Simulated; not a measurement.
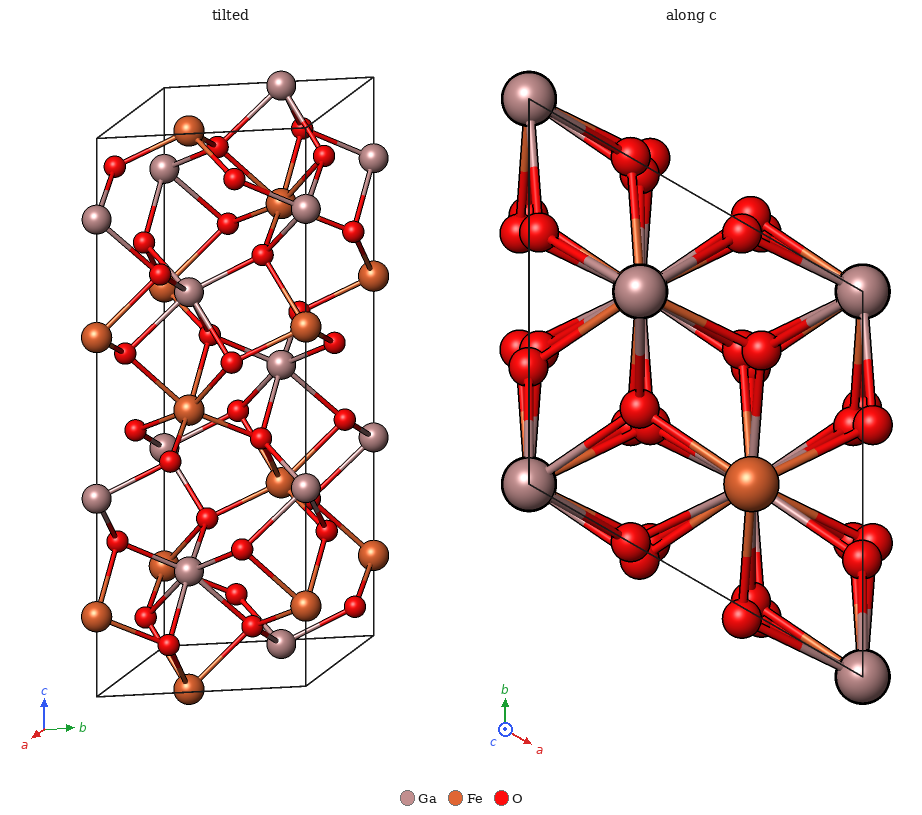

We look at a ball-and-stick model of the crystal slightly off an axis and along the c axis. One conventional unit cell is framed, with atoms on its boundary repeated. Cell: a = 5.07 Å, b = 5.07 Å, c = 13.69 Å, α = 90.00°, β = 90.00°, γ = 120.00°.

The initial geometry was a structure type filled with these elements by a generator (whether the compound takes this form wasn't checked). Earlier steps of the study, as a rule a relaxation of our own, may have changed the cell and positions, so they can lie some per cent off the listed ones. It was run through an electronic-structure code as a DFT input.

Q: Explain the picture.

A: The stoichiometry is GaFeO3. The symmetry is that of R3c (No. 161), on a rhombohedral (trigonal R) lattice. It has 30 atoms to the cell (6 Ga, 6 Fe, 18 O). Each Ga has six O in a distorted octahedral arrangement at about 2.0 to 2.1 Å. The neighbours of Fe are six O in a distorted octahedral arrangement at about 2.0 to 2.1 Å. Each O has two Ga and two Fe (about 2.0 to 2.1 Å to Ga, 2.0 to 2.1 Å to Fe). The bonds build a three-dimensional framework.

All computed values are from the program, DFT PBE, scalar-relativistic, plane waves, PAW. Settings: E_cut = 420 eV, k-points about 0.25 Å⁻¹ apart, Gaussian smearing of 0.02 eV, collinear spins.

Q: Which atoms carry magnetic moments in this run, and how do they order?

A: The state reached is antiferromagnetic. Sizes: Fe 3.5 μB; net moment 0.0 μB in the run's cell of 10 atoms.

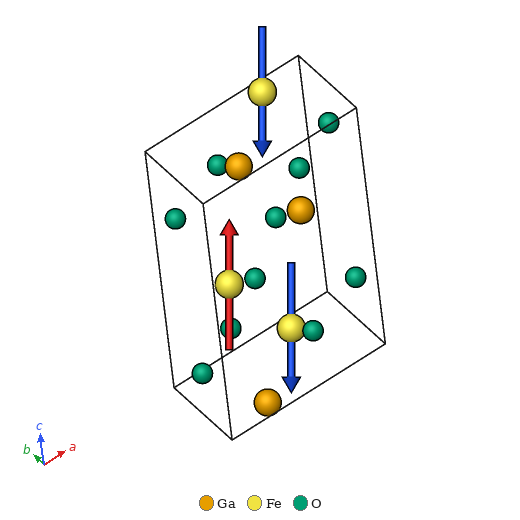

Site moments above 0.25 μB as arrows, small induced ones on non-metal atoms left out (red along the largest or up, blue against, purple across). The run's cell of 10 atoms is drawn in a reduced setting, so axes and origin can differ from the first picture.

Q: Predict the gap.

A: A semiconductor at this level, with a gap of 0.80 eV, indirect.

Q: List the Bader charges.

A: Ga +1.89 e; Fe +1.68 e; O -1.19 e.

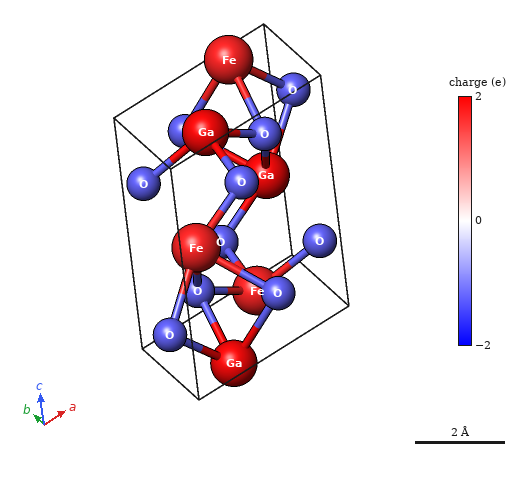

The atoms coloured by those charges. The run's cell of 10 atoms is drawn in a reduced setting, so axes and origin can differ from the first picture.

Q: Does this geometry sit at a stationary point of the energy?

A: Yes. All forces vanish to within 0.01 eV/Å. The pressure is 0.0 GPa, close to zero.

Timing: the run behind this (10 atoms in its input, 2 SCF iterations) took 3 min (wall time) on 4 threads of Intel Xeon at 2.5 GHz (Skylake/Cascade Lake), with a peak memory of 1.2 GiB. Launch command: `dft run input.yaml --threads 4 --pin off --max-ram 8192MiB --backend cpu --events-out ev --progress --plain --runs-dir out`. The host was shared with other jobs. The program was a development build.
